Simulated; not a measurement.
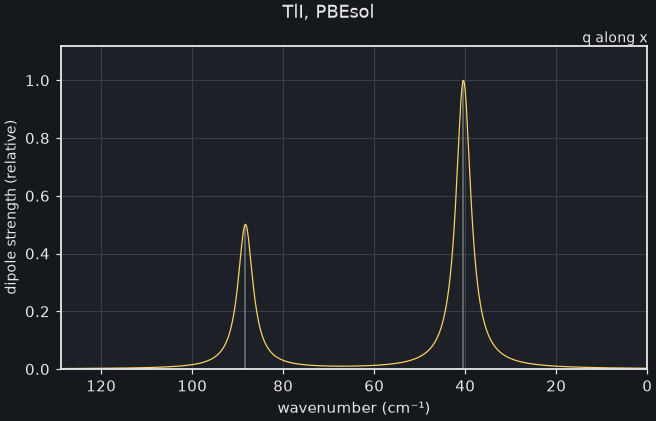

Figure. Polar optical modes, transverse and longitudinal, approaching the zone centre along x for TlI, space group Pm-3m (No. 221) (cell built by us, not taken from a database). Lines are broadened by Lorentzians of 4 cm⁻¹ full width; the spectrum is scaled to its strongest line.

The transverse (TO, twofold) lines lie at 40.4 and the longitudinal (LO) ones at 88.3 cm⁻¹, the same along x, y and z by the cubic symmetry.

Computed with an electronic-structure code: optical phonons of an insulator on the approach to the zone centre along x, y and z with the field of polar modes, imaginary frequencies are negative; plane waves with PAW datasets. Level: PBEsol, no spin polarisation.

| setting | value |
| --- | --- |
| wave cutoff | 420 eV |
| k mesh | 8×8×8 |
| occupations | fixed |
| pressure | 0.9 GPa |

Structure:
```yaml
crystal:
  lattice:
    - [4.08930, 0.00000, 0.00000]
    - [0.00000, 4.08930, 0.00000]
    - [0.00000, 0.00000, 4.08930]
  atoms:
    - { symbol: Tl, position: [0.00000, 0.00000, 0.00000] }
    - { symbol: I, position: [0.50000, 0.50000, 0.50000] }
```

Caveats: response not fully shown to be converged on the k mesh.

The PBEsol phonon run behind this took 2 min of wall time on one thread of Arm Neoverse N1, with a peak memory of 0.63 GiB. Command: `dft run input.yaml --threads 1 --pin off --max-ram 1228MiB --backend cpu --events-out ev --progress --plain --runs-dir out`. The host was shared, and the program was a development build.
